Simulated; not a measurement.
Consider LiPt.

Input

```
crystal:
  lattice:
    - [1.3822965195, 0.7980692676, 4.2122613867]
    - [-1.3822965195, 0.7980692676, 4.2122613867]
    - [0.0, -1.5961385353, 4.2122613867]
  atoms:
    - { symbol: Li, position: [0.0, 0.0, 0.0] }
    - { symbol: Pt, position: [0.5, 0.5, 0.5] }
basis:
  ecutwfc: 420
kpoints:
  mp_grid: { grid: [24, 24, 24] }
hamiltonian:
  xc: pbe
scf:
  occupations: { method: gaussian, width: 0.1 }
output:
  forces: true
  stress: true
  eigenvalues: true
  write_density: true
  write_potential: true
  elf: true
  volumetric_format: npy
relax:
  adjacent_minimum: "off"
  f_tol: 0.01
  max_steps: 80
  cell: { stress_tol: 0.05 }
```

Command:

```sh
dft run input.yaml --threads 1 --pin off --max-ram 2560MiB --backend cpu --events-out ev --progress --plain --runs-dir out
```

Below, planes, directions and counts refer to the conventional cell (a = 2.76 Å, b = 2.76 Å, c = 12.70 Å, α = 90.00°, β = 90.00°, γ = 120.00°).

The fields are those of the relaxed geometry.

Space group R-3m; started from the tenorite_15 prototype, which need not be the ambient phase; computed without spin polarisation.

Method: DFT PBE, scalar-relativistic, plane waves, PAW.

> Predict the valence pseudo-density and electron localisation function between the atoms.

Li–Li (2.76 Å): the density is about 0.06 e/Å³ at the midpoint; the ELF is about 0.15 at the midpoint (no localised pair shows between them).
Pt–Pt (2.76 Å): ρ at the midpoint is about 0.39 e/Å³; the ELF is about 0.35 at the midpoint (no shared electron pair shows on this line).

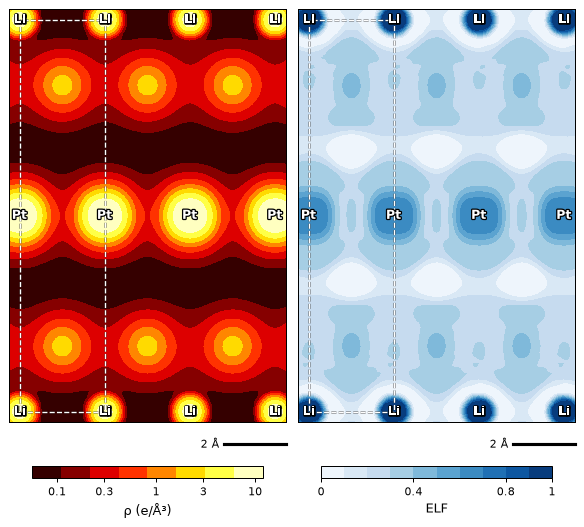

Computed valence pseudo-density and electron localisation function on the (010) plane of the conventional cell, in this order. Atoms just off the plane (Li, 0.8 Å away and Pt, 0.8 Å away) can leave unmarked features too.

Timing: the PBE cell relaxation behind this (2 atoms in its input) took 2.1 min (wall time) on one thread of Arm Neoverse V2, with a peak memory of 0.79 GiB. The host was shared with other jobs. The program was a development build.
